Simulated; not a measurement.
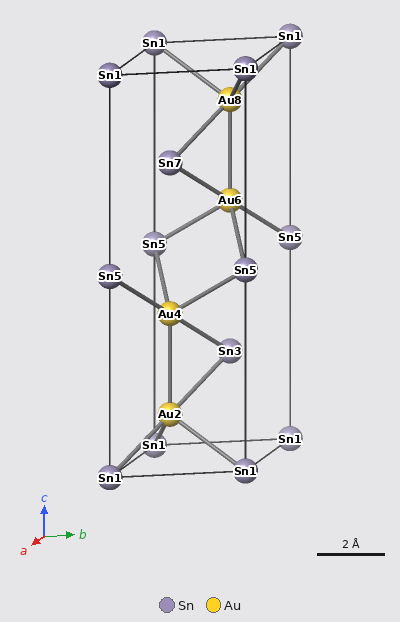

The structure (ball-and-stick view of the cell of the calculation, seen slightly off an axis; atoms are numbered from 1 in the order of the input). Near neighbours in the crystal (not all of them lie inside the picture): Sn has 6 Au at 2.88 to 2.89 Å; Au has 1 Au at 3.15 Å and 6 Sn at 2.88 to 2.89 Å.

## What a change does: single-point calculation on SnAu

System: SnAu (P6₃/mmc, 8 atoms in the cell).
Method of run A: DFT, PBE, plane waves, PAW, Ueff = 2 eV on Au d, no spin polarisation.

The structure was built on a prototype by a generator; it need not be a known phase. Text and figures count atoms from 1; the logs count them from 0 in places.

Input, run A:
```yaml
crystal:
  lattice:
    - [4.1893953176, 0.0, 0.0]
    - [-2.0946976588, 3.6281227715, 0.0]
    - [0.0, 0.0, 12.5774408096]
  atoms:
    - { symbol: Sn, position: [0.0, 0.0, 0.0] }
    - { symbol: Au, position: [0.6666666667, 0.3333333333, 0.1248286691] }
    - { symbol: Sn, position: [0.3333333333, 0.6666666667, 0.25] }
    - { symbol: Au, position: [0.6666666667, 0.3333333333, 0.3751713309] }
    - { symbol: Sn, position: [0.0, 0.0, 0.5] }
    - { symbol: Au, position: [0.3333333333, 0.6666666667, 0.6248286691] }
    - { symbol: Sn, position: [0.6666666667, 0.3333333333, 0.75] }
    - { symbol: Au, position: [0.3333333333, 0.6666666667, 0.8751713309] }
basis:
  ecutwfc: 420
kpoints:
  mp_grid: { grid: [12, 12, 3] }
hamiltonian:
  xc: pbe
  hubbard: { sites: [{ species: Au, l: d, u_eff: 2.0 }], double_counting: fll }
scf:
  occupations: { method: gaussian, width: 0.1 }
  n_extra_bands: 8
output:
  forces: true
  eigenvalues: true
  stress: true
```

Launched with:
```bash
dft run input.yaml --threads 1 --pin off --max-ram 2560MiB --backend cpu --events-out ev --progress --plain --runs-dir out
```

Hardware: 1 thread of Arm Neoverse V2, 24 GiB of memory available, shared host.

Output, shortened to warnings, some set-up lines, iterations and results (run A):
```
Basis set: ecut = 420 eV, 3661 PW (Γ), exchange–correlation on 60×60×180 points (8 copies of the dense FFT grid, shifted against one another)
Symmetry: 24 space group operations
k-points: 38 of 432
Initial density: superposition of atomic densities (chi_scale 0.1, normalization cell, long waves of neutral atoms under a Hubbard term (reshape's long-wave potential 0.00 eV rms, cloud 2.75 Å wide))
[...]
SCF iter   1: F=—  HF=-76700.820111 eV  |F-HF|=—  |Δ(HF+E_count)|=         —  Δρ=9.97e-2  dr2=2.90e1  ethr=3.10e-3  ⟨swp⟩=6.0  Hψ=10510  notcnv=0
SCF iter   2: F=—  HF=-76694.471637 eV  |F-HF|=—  |Δ(HF+E_count)|=    6.35e0  Δρ=2.55e-2  dr2=1.94e0  ethr=3.10e-3  ⟨swp⟩=3.0  Hψ=6136  notcnv=0  defer=80
SCF iter   3: F=—  HF=-76694.021401 eV  |F-HF|=—  |Δ(HF+E_count)|=   4.50e-1  Δρ=1.03e-2  dr2=2.05e-1  ethr=1.47e-3  ⟨swp⟩=2.1  Hψ=4260  notcnv=0  defer=80
SCF iter   4: F=—  HF=-76693.992171 eV  |F-HF|=—  |Δ(HF+E_count)|=   2.92e-2  Δρ=2.06e-3  dr2=8.73e-3  ethr=1.56e-4  ⟨swp⟩=2.0  Hψ=5465  notcnv=0  defer=80
SCF iter   5: F=—  HF=-76693.990793 eV  |F-HF|=—  |Δ(HF+E_count)|=   1.38e-3  Δρ=5.56e-4  dr2=1.28e-3  ethr=6.62e-6  ⟨swp⟩=2.0  Hψ=4263  notcnv=0  defer=78
SCF iter   6: F=—  HF=-76693.990616 eV  |F-HF|=—  |Δ(HF+E_count)|=   1.78e-4  Δρ=2.04e-4  dr2=2.19e-4  ethr=9.72e-7  ⟨swp⟩=2.3  Hψ=3990  notcnv=0  defer=78
SCF iter   7: F=—  HF=-76693.990604 eV  |F-HF|=—  |Δ(HF+E_count)|=   1.20e-5  Δρ=8.00e-5  dr2=3.59e-5  ethr=1.66e-7  ⟨swp⟩=2.0  Hψ=4628  notcnv=0  defer=78
SCF iter   8: F=—  HF=-76693.990228 eV  |F-HF|=—  |Δ(HF+E_count)|=   3.75e-4  Δρ=3.03e-5  dr2=3.99e-6  ethr=2.72e-8  ⟨swp⟩=2.0  Hψ=3878  notcnv=0  defer=78
SCF iter   9: F=-76693.990228 eV  HF=-76693.990228 eV  |F-HF|=2.21e-8  |Δ(HF+E_count)|=   3.84e-8  Δρ=5.87e-6  dr2=8.63e-8  ethr=7.58e-11  ⟨swp⟩=11.0  Hψ=15165  notcnv=0
SCF 1 converged in 9 iterations: F = -76693.990228 eV  dr2 = 8.63e-8
SCF converged after 9 iterations
Free energy (F): -76693.990228 eV
Harris-Foulkes:  -76693.990228 eV  (|F-HF|=2.21e-8)
Internal energy: -76693.975772 eV  (E = F + TS)
E sigma→0 (E₀):  -76693.983000 eV
Entropy (-TS):   -0.014457 eV (-1.807 meV/atom)
Fermi energy:    13.159039 eV
--- Per-component energies (eV) ---
  E_band       = -1634.942451
  E_kinetic    = 3168.495497
  E_local      = -12674.347885  (includes V_loc(G=0)·N_el)
  E_nonlocal   = 161.796874
  E_hartree    = 6050.934742
  E_xc         = -2443.296852
  E_vxc        = -1486.278195  (∫ρ·V_xc dr)
  E_hubbard    = 1.227011  (on-site DFT+U / exact-exchange correction)
  E_vhub       = -36.254136  (the Hubbard potential's part of the band-sum identity)
  E_paw        = -55372.688298  (= ΣΔE_a)
  E_vpaw       = -2870.230576  (= ΣTr[D̂ρ^β])
  E_aug_tail   = 0.005688  (compensation charges beyond the density's cutoff)
  E_ewald      = -15586.102548
  E_smearing   = -0.014457  (= −TS)
  E_closure    = -0.000000  (closes the sum)
  Σ components = -76693.990228   (vs F -76693.990228, Δ=0.00e0)
--- Forces (eV/Å), atoms counted from 1 ---
  atom   1  Sn     0.00000000    -0.00000000    -0.00000000
  atom   2  Au     0.00000000     0.00000000    -0.01078911
  atom   3  Sn    -0.00000000    -0.00000000    -0.00000000
  atom   4  Au     0.00000000     0.00000000     0.01078911
  atom   5  Sn    -0.00000000    -0.00000000     0.00000000
  atom   6  Au    -0.00000000    -0.00000000    -0.01078911
  atom   7  Sn    -0.00000000     0.00000000     0.00000000
  atom   8  Au     0.00000000    -0.00000000     0.01078911
  max |Σ_I F_I| component: 1.16e-17 eV/Å
--- Stress (GPa, compression-positive) ---
        0.918074       0.000000       0.000000
       -0.000000       0.918074       0.000000
        0.000000       0.000000       0.651910
  P = ⅓ Tr σ = 0.8294 GPa (8.294 kbar)
Occupation matrices written to [file]
```

The input of run B differs as follows (lines with − go, lines with + come):
```diff
-  mp_grid: { grid: [12, 12, 3] }
+  mp_grid: { grid: [21, 21, 6] }
-  hubbard: { sites: [{ species: Au, l: d, u_eff: 2.0 }], double_counting: fll }
-  n_extra_bands: 8
```

How does run B compare with run A?

The total energies belong to different models, so their difference says nothing on which is more stable or more accurate. The pressure goes from 0.83 to 0.17 GPa. The SCF takes 8 iterations against 9. The irreducible k-points go from 38 to 192. On the same kind of shared host run B took about 3.5 times as long. The two runs start from different initial densities, which also moves the count.

Output, shortened to warnings, some set-up lines, iterations and results (run B):
```
Basis set: ecut = 420 eV, 3661 PW (Γ), exchange–correlation on 60×60×180 points (8 copies of the dense FFT grid, shifted against one another)
Symmetry: 24 space group operations
k-points: 192 of 2646
Initial density: superposition of atomic densities (neutral atoms: chi_scale 0, normalization atom), corrected by the library's trained network
[...]
SCF iter   1: F=—  HF=-76695.296245 eV  |F-HF|=—  |Δ(HF+E_count)|=         —  Δρ=1.66e-3  dr2=2.74e-3  ethr=1.77e-3  ⟨swp⟩=6.3  Hψ=59035  notcnv=0  defer=424
SCF iter   2: F=—  HF=-76695.298200 eV  |F-HF|=—  |Δ(HF+E_count)|=   1.95e-3  Δρ=1.03e-3  dr2=1.49e-3  ethr=2.08e-6  ⟨swp⟩=3.5  Hψ=33657  notcnv=0  defer=475
SCF iter   3: F=—  HF=-76695.298637 eV  |F-HF|=—  |Δ(HF+E_count)|=   4.37e-4  Δρ=2.38e-4  dr2=1.58e-4  ethr=1.13e-6  ⟨swp⟩=2.1  Hψ=20902  notcnv=0  defer=475
SCF iter   4: F=—  HF=-76695.298603 eV  |F-HF|=—  |Δ(HF+E_count)|=   3.39e-5  Δρ=7.90e-5  dr2=2.43e-5  ethr=1.20e-7  ⟨swp⟩=2.2  Hψ=23634  notcnv=0  defer=475
SCF iter   5: F=—  HF=-76695.298216 eV  |F-HF|=—  |Δ(HF+E_count)|=   3.87e-4  Δρ=3.12e-5  dr2=5.75e-6  ethr=1.84e-8  ⟨swp⟩=2.0  Hψ=15405  notcnv=0  defer=475
SCF iter   6: F=—  HF=-76695.298216 eV  |F-HF|=—  |Δ(HF+E_count)|=   7.28e-7  Δρ=1.36e-5  dr2=7.64e-7  ethr=4.35e-9  ⟨swp⟩=2.0  Hψ=19596  notcnv=0  defer=475
SCF iter   7: F=—  HF=-76695.298217 eV  |F-HF|=—  |Δ(HF+E_count)|=   1.06e-7  Δρ=6.51e-6  dr2=1.46e-7  ethr=5.79e-10  ⟨swp⟩=2.0  Hψ=20924  notcnv=0  defer=475
SCF iter   8: F=-76695.298217 eV  HF=-76695.298217 eV  |F-HF|=9.27e-9  |Δ(HF+E_count)|=   1.30e-9  Δρ=2.56e-6  dr2=2.52e-8  ethr=7.58e-11  ⟨swp⟩=10.3  Hψ=65672  notcnv=0
SCF 1 converged in 8 iterations: F = -76695.298217 eV  dr2 = 2.52e-8
SCF converged after 8 iterations
Free energy (F): -76695.298217 eV
Harris-Foulkes:  -76695.298217 eV  (|F-HF|=9.27e-9)
Internal energy: -76695.280111 eV  (E = F + TS)
E sigma→0 (E₀):  -76695.289164 eV
Entropy (-TS):   -0.018106 eV (-2.263 meV/atom)
Fermi energy:    13.185799 eV
--- Per-component energies (eV) ---
  E_band       = -1611.497550
  E_kinetic    = 3164.551614
  E_local      = -12657.167565  (includes V_loc(G=0)·N_el)
  E_nonlocal   = 159.926404
  E_hartree    = 6037.588103
  E_xc         = -2442.896532
  E_vxc        = -1485.812224  (∫ρ·V_xc dr)
  E_paw        = -55371.185263  (= ΣΔE_a)
  E_vpaw       = -2868.163382  (= ΣTr[D̂ρ^β])
  E_aug_tail   = 0.005677  (compensation charges beyond the density's cutoff)
  E_ewald      = -15586.102548
  E_smearing   = -0.018106  (= −TS)
  E_closure    = 0.000000  (closes the sum)
  Σ components = -76695.298217   (vs F -76695.298217, Δ=0.00e0)
--- Forces (eV/Å), atoms counted from 1 ---
  atom   1  Sn    -0.00000000     0.00000000     0.00000000
  atom   2  Au     0.00000000     0.00000000     0.00235035
  atom   3  Sn    -0.00000000    -0.00000000    -0.00000000
  atom   4  Au     0.00000000     0.00000000    -0.00235035
  atom   5  Sn    -0.00000000     0.00000000     0.00000000
  atom   6  Au     0.00000000    -0.00000000     0.00235035
  atom   7  Sn    -0.00000000     0.00000000     0.00000000
  atom   8  Au    -0.00000000    -0.00000000    -0.00235035
  max |Σ_I F_I| component: 5.25e-31 eV/Å
--- Stress (GPa, compression-positive) ---
        0.324227       0.000000       0.000000
       -0.000000       0.324227       0.000000
        0.000000       0.000000      -0.125166
  P = ⅓ Tr σ = 0.1744 GPa (1.744 kbar)
```

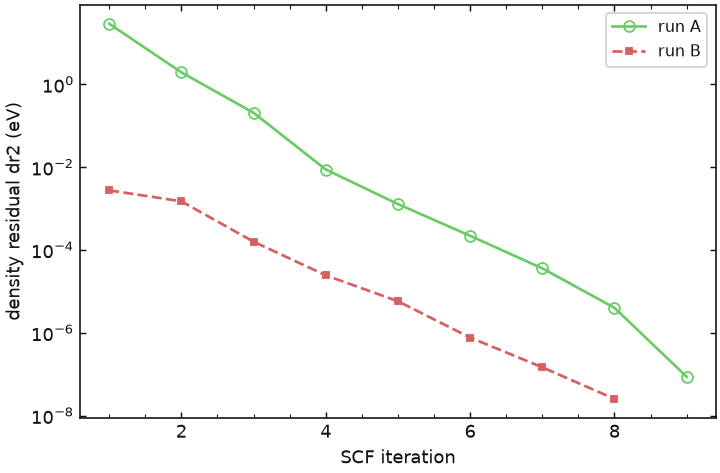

Convergence of the two runs: density residual dr2 against the SCF iteration. Run A takes 9 iterations in all, and run B takes 8.

The two runs side by side:

| quantity | run A | run B |
| --- | --- | --- |
| outcome | converged | converged |
| free energy per atom (eV) | −9586.7488 | −9586.9123 |
| energy per atom, smearing taken to zero (eV) | −9586.7479 | −9586.9111 |
| gap on the mesh (eV) | 0.00 | 0.00 |
| pressure (GPa) | 0.83 | 0.17 |
| largest force (eV/Å) | 0.011 | 0.002 |
| SCF iterations | 9 | 8 |
| irreducible k-points | 38 | 192 |
| plane waves at Γ | 3661 | 3661 |
| wall time (shared host) | 34 s | 2 min |

For both runs: Spin–orbit coupling is left out, which matters for Au.
